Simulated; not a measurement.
# Run report: Bi$_{2}$Te$_{3}$, band-structure calculation

System: Bi$_{2}$Te$_{3}$ (R-3m, 5 atoms in the cell).
Method: DFT PBE, scalar-relativistic, plane waves, PAW, no spin polarisation.

Figures and captions count atoms from 1; the log counts them from 0 in places.

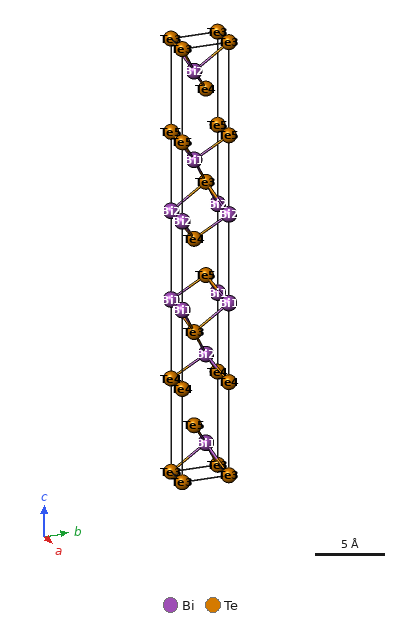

The input geometry (ball-and-stick view of the cell 3 times as large as that of the calculation, set on its symmetry axes, seen slightly off an axis; atoms are numbered from 1 in the order of the input). An atom can appear more than once, as a periodic image.

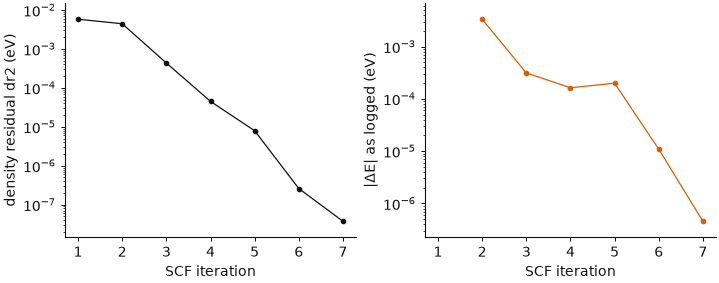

Convergence of the self-consistent field: density residual dr2 and size of the energy change against the SCF iteration. The residual falls at every step.

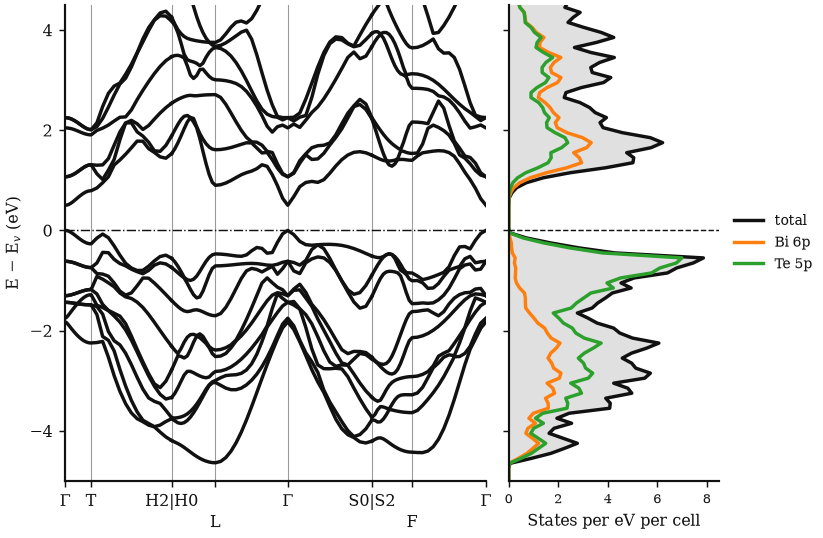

Band structure along Γ–T–H2|H0–L–Γ–S0|S2–F–Γ and density of states (projected on Löwdin-orthogonalised atomic shells), with energies from the valence-band top. There is a gap of 0.50 eV on this path, direct, at Γ.

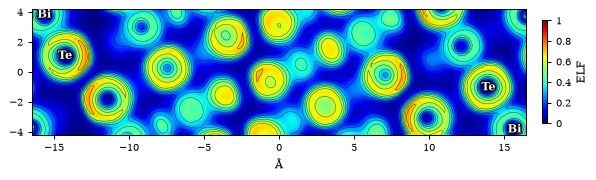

ELF on the (111) plane of the conventional cell. The section cuts through Bi and Te sites. Bi–Te (3.09 Å): the ELF peaks at about 0.65 in the valence shell of Te, 1.3 Å from its nucleus, and drops to about 0.35 between the two atoms. Bi–Te (3.29 Å): the ELF peaks at about 0.65 in the valence shell of Te, 1.3 Å from its nucleus, and drops to about 0.30 between the two atoms. The strong features right at Bi lie inside the PAW spheres (semicore, d or f shells) and say nothing about bonding. The plotted fields are those of the smooth pseudo-waves, so they aren't physical inside the PAW spheres.

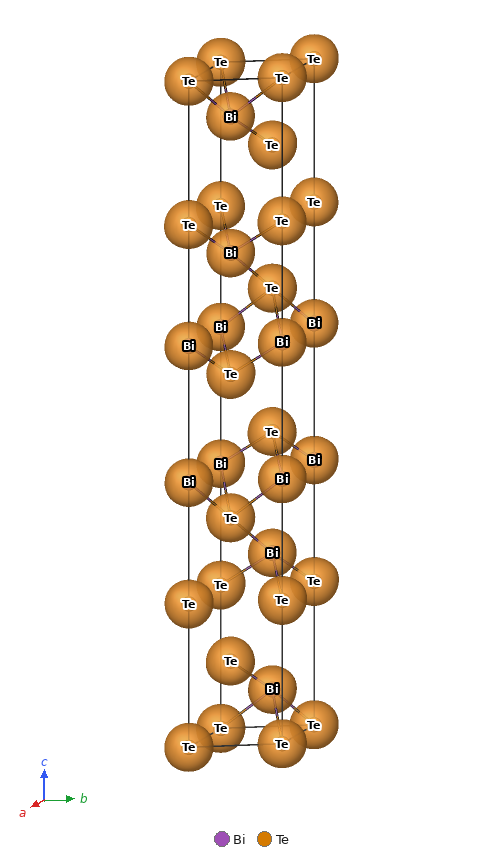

Isosurface of the valence electron density at 0.4 e/Å³ (orange), seen slightly off an axis. Sticks mark near contacts. The outline is the cell set on symmetry axes. At this value the density breaks into separate islands; it holds about 75 % of the electrons treated as valence (semicore included). It is pinched off along the Bi–Te (3.09 Å) and Bi–Te (3.29 Å) contacts. On the grid the lowest density along these lines, outside the cores, is 0.28 e/Å³ (Bi–Te, 3.09 Å) and 0.19 e/Å³ (Bi–Te, 3.29 Å).

The input that produced these results follows, with the program's output.

### Input
```yaml
crystal:
  lattice:
    - [2.2248063976, 1.2844925725, 10.6494745158]
    - [-2.2248063976, 1.2844925725, 10.6494745158]
    - [0.0, -2.5689851451, 10.6494745158]
  atoms:
    - { symbol: Bi, position: [0.3976135335, 0.3976135335, 0.3976135335] }
    - { symbol: Bi, position: [0.6023864665, 0.6023864665, 0.6023864665] }
    - { symbol: Te, position: [0.0, 0.0, 0.0] }
    - { symbol: Te, position: [0.21523085, 0.21523085, 0.21523085] }
    - { symbol: Te, position: [0.78476915, 0.78476915, 0.78476915] }
basis:
  ecutwfc: 420
  ecutrho_ratio: 4
kpoints:
  mp_grid: { grid: [8, 8, 8] }
  band_path:
    path:
      - [[0.0, 0.0, 0.0], [0.5, 0.5, 0.5], [0.82363459, 0.17636541, 0.5]]
      - [[0.5, -0.17636541, 0.17636541], [0.5, 0.0, 0.0], [0.0, 0.0, 0.0], [0.33818271, -0.33818271, 0.0]]
      - [[0.66181729, 0.0, 0.33818271], [0.5, 0.0, 0.5], [0.0, 0.0, 0.0]]
    npoints: 14
hamiltonian:
  xc: pbe
scf:
  occupations: { method: gaussian, width: 0.05 }
  n_extra_bands: 20
output:
  forces: true
  stress: true
  eigenvalues: true
  populations: true
  dos: { projected: true, de: 0.02, nscf_kmesh: { grid: [12, 12, 12] } }
  bader: true
  write_density: true
  write_potential: true
  elf: true
  volumetric_format: npy
```

Run as:
```bash
dft run input.yaml --threads 4 --pin off --max-ram 7168MiB --backend cpu --events-out ev --progress --plain --runs-dir out
```

### What the program printed
```
basis.fft_grid_basis auto: the FFT boxes are laid along the combinations [[1, -1, 0], [0, 1, 0], [0, -1, 1]] of the cell's own vectors, 4.450, 10.955 and 4.450 Å long. The dense box has 30×75×30 points. Along the cell's own vectors, as sized, it would have 75×75×75, 6.25 times as many. Of the 12 symmetry operations that the crystal satisfies within crystal.symmetry.tolerance (time reversal apart; of a slab, those that keep its plane) the dense box along the cell's own vectors carries 12, and the one as laid loses 8 of those. basis.fft_grid_basis: typed keeps the cell's own vectors: state it where this run's energies or levels are differenced outside the engine with another run's, or held beside a run that keeps those vectors. Those combinations have planes normal to reciprocal vector 3, as the cell's own vectors have. Each planar average written beside output.write_density, output.write_potential has a row for each plane of the box: 30. The volumetric files lie along those combinations, not along the cell's own vectors: a cube or XSF file states them, and fields.json those of NumPy files.
scf.n_extra_bands = 20 over 39 filled bands (N_el = 78.0): the run solves 59 bands
Engine: dft, aarch64-unknown-linux-gnu
Pseudopotentials: kind: paw
Pseudopotential: Bi, paw, valence charge 15, recommended cutoff 420 eV (normal), Bi.paw
Pseudopotential: Te, paw, valence charge 16, recommended cutoff 420 eV (normal), Te.paw
Functional definition: PBE
  parameter kappa = 0.804
  parameter beta = 0.06672455060314922
  exchange = pbe_x(kappa = kappa, mu = beta*pi^2/3)
  correlation = pbe_c(beta = beta)
Crystal: 5 atoms, lattice volume = 182.601 Å³
Basis set: ecut = 420 eV, 3599 PW (Γ), FFT grids on a1−a2, a2, −a2+a3, exchange–correlation on 60×150×60 points (8 copies of the dense FFT grid, shifted against one another)
Bands: 59, of which v1, the nominal top of the filled ones, is band 39 counted from 1 (38 counted from 0)
Symmetry: 12 space group operations
Space group: R-3m (ITA 166), of the structure as read, at distance tolerance 5.7e-5 Å
k-points: 65 of 512
Non-local potential: Bi, projectors of the file, l = 0: 2, l = 1: 2, l = 2: 2, l = 3: 2
Non-local potential: Te, projectors of the file, l = 0: 2, l = 1: 2, l = 2: 2, l = 3: 2
PAW form: soft (Blöchl's): semilocal exchange-correlation on the pseudo side does not see the compensation charge
PAW one-centre angular grid: Bi, 590 points (default); XC on 64 Gauss nodes
PAW one-centre angular grid: Te, 590 points (default); XC on 64 Gauss nodes
Initial density: superposition of atomic densities (neutral atoms: chi_scale 0, normalization atom), corrected by the library's trained network
Initial wavefunctions: pseudopotential atomic-orbital guess
Functional: x = pbe(κ = 0.804, μ = 0.2195149727645171), c = pbe(β = 0.06672455060314922)
SCF iter   1: F=—  HF=-45734.179566 eV  |F-HF|=—  |Δ(HF+E_count)|=         —  Δρ=1.18e-3  dr2=5.81e-3  ethr=1.77e-3  ⟨swp⟩=8.1  Hψ=18666  notcnv=0  defer=483
preconditioner: auto → Resta (q_TF=auto, 2.368 Å⁻¹)  ε∞=2.6  [insulator: Δε(μ)=0.513 eV  Ē_g=11.665 eV  σ=0.050 eV  W_gap=1.00  n_scr=44 (ndim 8)  ℏωp=14.5 eV  f_vac=0.035  D(μ)=0.00/eV (n_scr^D=0)  ε∞_Penn≈2.6]
SCF iter   2: F=—  HF=-45734.176232 eV  |F-HF|=—  |Δ(HF+E_count)|=   3.33e-3  Δρ=6.53e-4  dr2=4.45e-3  ethr=7.45e-6  ⟨swp⟩=2.0  Hψ=7096  notcnv=0  defer=667
SCF iter   3: F=—  HF=-45734.175919 eV  |F-HF|=—  |Δ(HF+E_count)|=   3.13e-4  Δρ=4.04e-4  dr2=4.36e-4  ethr=5.70e-6  ⟨swp⟩=1.6  Hψ=3212  notcnv=0  defer=667
SCF iter   4: F=—  HF=-45734.176081 eV  |F-HF|=—  |Δ(HF+E_count)|=   1.63e-4  Δρ=1.71e-4  dr2=4.51e-5  ethr=5.58e-7  ⟨swp⟩=2.9  Hψ=4632  notcnv=0  defer=667
SCF iter   5: F=—  HF=-45734.176281 eV  |F-HF|=—  |Δ(HF+E_count)|=   1.99e-4  Δρ=6.94e-5  dr2=7.94e-6  ethr=5.78e-8  ⟨swp⟩=2.0  Hψ=3930  notcnv=0  defer=667
SCF iter   6: F=—  HF=-45734.176291 eV  |F-HF|=—  |Δ(HF+E_count)|=   1.09e-5  Δρ=1.02e-5  dr2=2.60e-7  ethr=1.02e-8  ⟨swp⟩=2.0  Hψ=4604  notcnv=0  defer=667
SCF iter   7: F=-45734.176292 eV  HF=-45734.176292 eV  |F-HF|=1.28e-9  |Δ(HF+E_count)|=   4.56e-7  Δρ=3.95e-6  dr2=3.75e-8  ethr=1.28e-10  ⟨swp⟩=20.5  Hψ=35133  notcnv=0
SCF 1 converged in 7 iterations: F = -45734.176292 eV  dr2 = 3.75e-8
  greatest PAW one-centre occupation: 0.998 electrons in one spin orbital (limit 2), on the Te atom at site 4 (counted from 0), in its partial waves of l = 2
NSCF: frozen V_eff on 101 k-points
NSCF: frozen V_eff on 189 k-points
SCF converged after 7 iterations
Free energy (F): -45734.176292 eV
Harris-Foulkes:  -45734.176292 eV  (|F-HF|=1.28e-9)
Internal energy: -45734.176292 eV  (E = F + TS)
E sigma→0 (E₀):  -45734.176292 eV
Fermi energy:    8.216135 eV
--- Per-component energies (eV) ---
  E_band       = -1068.327283
  E_kinetic    = 1141.539226
  E_local      = -7417.709234  (includes V_loc(G=0)·N_el)
  E_nonlocal   = 191.612853
  E_hartree    = 3663.940411
  E_xc         = -675.012016
  E_vxc        = -599.857281  (∫ρ·V_xc dr)
  E_paw        = -35312.589725  (= ΣΔE_a)
  E_vpaw       = -1711.790679  (= ΣTr[D̂ρ^β])
  E_aug_tail   = -0.001401  (compensation charges beyond the density's cutoff)
  E_ewald      = -7325.956406
  E_smearing   = -0.000000  (= −TS)
  E_closure    = 0.000000  (closes the sum)
  Σ components = -45734.176292   (vs F -45734.176292, Δ=0.00e0)
--- Forces (eV/Å), atoms counted from 1 ---
  atom   1  Bi     0.00000000    -0.00000000     0.00032144
  atom   2  Bi    -0.00000000     0.00000000    -0.00032144
  atom   3  Te    -0.00000000     0.00000000    -0.00000000
  atom   4  Te     0.00000000    -0.00000000     0.00396641
  atom   5  Te    -0.00000000     0.00000000    -0.00396641
  max |Σ_I F_I| component: 8.67e-19 eV/Å
--- Stress (GPa, compression-positive) ---
       -0.013626       0.000000      -0.000000
        0.000000      -0.013626      -0.000000
       -0.000000      -0.000000      -0.013052
  P = ⅓ Tr σ = -0.0134 GPa (-0.134 kbar)
--- Band table (eV; the first three rows and the last of 65) ---
  k-point 0: bands = ["-28.3570", "-28.3570", "-28.3567", "-28.3567", "-28.3463", "-28.3463", "-28.3451", "-28.3451", "-28.3409", "-28.3409", "-28.2109", "-28.2042", "-28.2042", "-28.1751", "-28.1751", "-14.9862", "-14.9862", "-14.9849", "-14.9849", "-14.9800", "-14.9789", "-14.9762", "-14.9762", "-14.9751", "-14.9751", "-4.8224", "-4.2640", "-2.8127", "-0.7669", "-0.0861", "6.1406", "6.2132", "6.5305", "6.5305", "6.6625", "6.6625", "7.3492", "7.3492", "7.9655", "8.4667", "9.0359", "9.0359", "10.0116", "10.2160", "10.2160", "13.1805", "14.0278", "14.1691", "14.1691", "14.2737", "14.8915", "14.8915", "15.6032", "15.6032", "16.0170", "16.0795", "16.4369", "17.6720", "17.6720"]
  k-point 1: bands = ["-28.3570", "-28.3569", "-28.3567", "-28.3566", "-28.3463", "-28.3463", "-28.3452", "-28.3451", "-28.3409", "-28.3408", "-28.2109", "-28.2043", "-28.2042", "-28.1751", "-28.1750", "-14.9872", "-14.9857", "-14.9848", "-14.9835", "-14.9791", "-14.9781", "-14.9769", "-14.9763", "-14.9757", "-14.9749", "-4.6934", "-4.1497", "-2.7343", "-0.8556", "-0.2446", "5.4213", "5.5305", "6.1098", "6.2318", "6.6227", "6.9747", "7.2662", "7.2683", "7.4760", "9.1672", "9.4633", "9.5520", "9.9538", "10.2569", "10.6087", "12.9300", "13.3943", "14.3119", "14.3295", "14.6853", "15.0993", "15.2218", "15.4723", "16.2143", "16.4803", "16.8189", "17.1318", "17.2194", "17.3711"]
  k-point 2: bands = ["-28.3570", "-28.3567", "-28.3566", "-28.3562", "-28.3465", "-28.3464", "-28.3454", "-28.3451", "-28.3407", "-28.3406", "-28.2107", "-28.2044", "-28.2043", "-28.1751", "-28.1747", "-14.9901", "-14.9884", "-14.9822", "-14.9807", "-14.9795", "-14.9777", "-14.9761", "-14.9754", "-14.9747", "-14.9741", "-4.3158", "-3.8274", "-2.5324", "-1.1920", "-0.6740", "4.4492", "4.9750", "5.3036", "5.6171", "6.1162", "6.4214", "7.2076", "7.3067", "7.5586", "9.1490", "9.7113", "9.7328", "10.6088", "10.7500", "11.7830", "12.1903", "13.7320", "14.2565", "14.9243", "15.0722", "15.1949", "15.9597", "15.9729", "16.7129", "17.0101", "17.1966", "17.4963", "17.7878", "17.8830"]
  k-point 64: bands = ["-28.3570", "-28.3570", "-28.3567", "-28.3567", "-28.3463", "-28.3463", "-28.3451", "-28.3451", "-28.3409", "-28.3409", "-28.2109", "-28.2042", "-28.2042", "-28.1751", "-28.1751", "-14.9862", "-14.9862", "-14.9849", "-14.9849", "-14.9799", "-14.9790", "-14.9763", "-14.9763", "-14.9751", "-14.9751", "-4.7594", "-4.3940", "-2.5941", "-1.1981", "0.2326", "5.7187", "6.4794", "6.4794", "6.6820", "6.7854", "6.7854", "7.2232", "7.2232", "7.6967", "8.7575", "9.2764", "9.2764", "9.8722", "9.9764", "9.9764", "13.2024", "13.9536", "13.9536", "14.0772", "14.5617", "15.3646", "15.6895", "15.6895", "15.9746", "16.1198", "16.1198", "16.4979", "16.7077", "16.7077"]
--- Löwdin populations: 5 sites ---
  site symbol       q [e]
     0     Bi     14.6095
     1     Bi     14.6095
     2     Te     16.3146
     3     Te     16.1494
     4     Te     16.1494
  spilling = 0.002148 (of n_electrons = 78.000000)
--- Bader charges: 5 sites ---
  site symbol  charge [e]  shift [e]
     0     Bi      0.7171     0.0000
     1     Bi      0.7171     0.0000
     2     Te     -0.6245     0.0000
     3     Te     -0.4049     0.0000
     4     Te     -0.4049     0.0000
  estimated error of the sums over rays = 2.5e-4 e
```

### File bader_charges.tsv
```
# site	symbol	x_ang	y_ang	z_ang	partial_charge_e	electrons	volume_ang3	relative_density_drop	shared_charge_e	partial_wave_shift_e
# quadrature_error_electrons = 2.5e-4
0	Bi	0.0000	0.0000	12.7031	0.71713	82.28287	28.53	-	0.71713	0.00000
1	Bi	0.0000	0.0000	19.2453	0.71712	82.28288	28.53	-	0.71712	0.00000
2	Te	0.0000	0.0000	0.0000	-0.62452	52.62452	38.68	-	-0.62452	0.00000
3	Te	0.0000	0.0000	6.8763	-0.40486	52.40486	43.43	-	-0.40486	0.00000
4	Te	0.0000	0.0000	25.0721	-0.40487	52.40487	43.43	-	-0.40487	0.00000
```

### Key numbers

- outcome: converged
- space group (tolerance 0.01 Å): R-3m (166)
- electrons treated: 78
- free energy: −45734.1763 eV
- Fermi energy: 8.216 eV
- gap on the k-point mesh: 0.50 eV
- gap on the band path: 0.50 eV
- pressure: −0.01 GPa
- largest force (length of the vector): 0.004 eV/Å
- hardware: 4 threads of Arm Neoverse V2, 24 GiB of memory available, shared host
- wall time: 54 s (CPU time 3.6 min)
- peak memory: 1.4 GiB

Spin–orbit coupling is left out, which matters for Bi.
